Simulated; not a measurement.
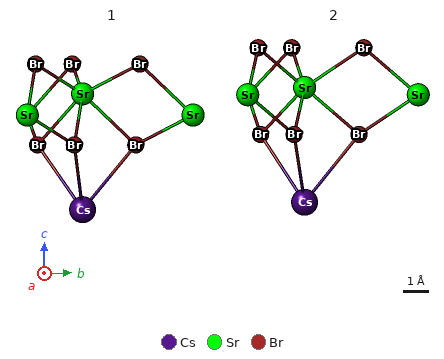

Two geometries of solid CsSrBr₃ (built on the NaNbO3-148 type type), drawn at one scale. One is the start of a relaxation, the other its converged end. Style: ball-and-stick. Shown: the atoms within 5.0 Å of the atom that moves most (axes of the conventional cell (3 times the calculation's cell)), along the a axis. Lengths and directions refer to the drawn axes.

These are results of DFT, PBEsol, plane waves, PAW, not measurements. Set-up: plane-wave cutoff 420 eV; k-point mesh 4 × 4 × 4; occupations fermi dirac; smearing width 0.03 eV; no spin polarisation; cell and atoms relaxed; force threshold 0.01 eV/Å; at most 120 steps.

### Which one is relaxed?

Structure 2 is the relaxed one. Over 5 accepted moves (6 points after the start) the energy falls by 0.651 eV per cell of the calculation. The largest force component goes from 1.3 to 0.0043 eV/Å. The pressure goes from 2.60 to 0.00 GPa. At 1 point the geometry stayed and the basis and grid were re-selected for the new cell (energy shift of 1.5 meV per cell of the calculation at most each time). The largest moves relative to the cell, 0.30 Å, are those of Sr atoms. By element the largest moves are Sr 0.30 Å, Br 0.13 Å, Cs 0.12 Å. The drawn cell changes as follows: a = b 7.818 → 8.044 Å (+2.9 %), c 22.508 → 23.161 Å (+2.9 %); the volume changes by +8.9 %. Near-neighbour distances that change, for instance: Br–Sr 2.777 → 3.020 Å, Br–Cs 3.533 → 3.637 Å, Br–Sr 3.133 → 3.042 Å. Bond angles that change, for instance: Br–Sr–Br 102.2° → 93.8°, Br–Sr–Br 98.7° → 104.6°, Br–Sr–Br 80.6° → 84.4°. The space group stays R-3 (No. 148). Cost: 34 s on 4 threads of Arm Neoverse V1, with other jobs on the host, peak memory 1.1 GiB.
